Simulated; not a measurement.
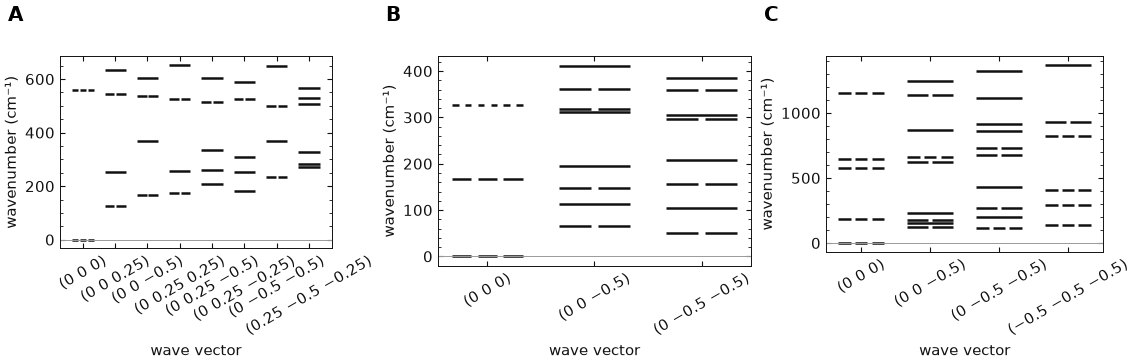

Each panel shows the phonon frequencies at several wave vectors (in fractions of the reciprocal vectors of the given cell) for one of these solids: BeS, F-43m (No. 216), 14.5 Å³/atom; KMgH₃, Pm-3m (No. 221), 13.0 Å³/atom; Li₃Sb, Fm-3m (No. 225), 17.6 Å³/atom.

How it was computed, with an electronic-structure code: harmonic phonon frequencies at the irreducible points of a q mesh with atoms at rest in the given cell, q in fractions of the reciprocal cell vectors, no long-range term at q = 0, imaginary frequencies are negative, the first points where there are many; plane waves with PAW datasets. Level: PBE, no spin polarisation.

Q: Which panel belongs to which solid?

A: A is BeS (modes from 0.0 to 653.6 cm⁻¹); B is Li₃Sb (modes from 0.0 to 411.9 cm⁻¹); C is KMgH₃ (modes from 0.0 to 1369.2 cm⁻¹).

For Li₃Sb, limits of the calculation: response not fully shown to be converged on the k mesh.

Cost: 3 timed runs behind this (PBE phonon) took 67 s to 3.3 min of wall time each, on one thread of various Arm Neoverse and Intel Xeon processors. The hosts were shared, and the program was a development build.
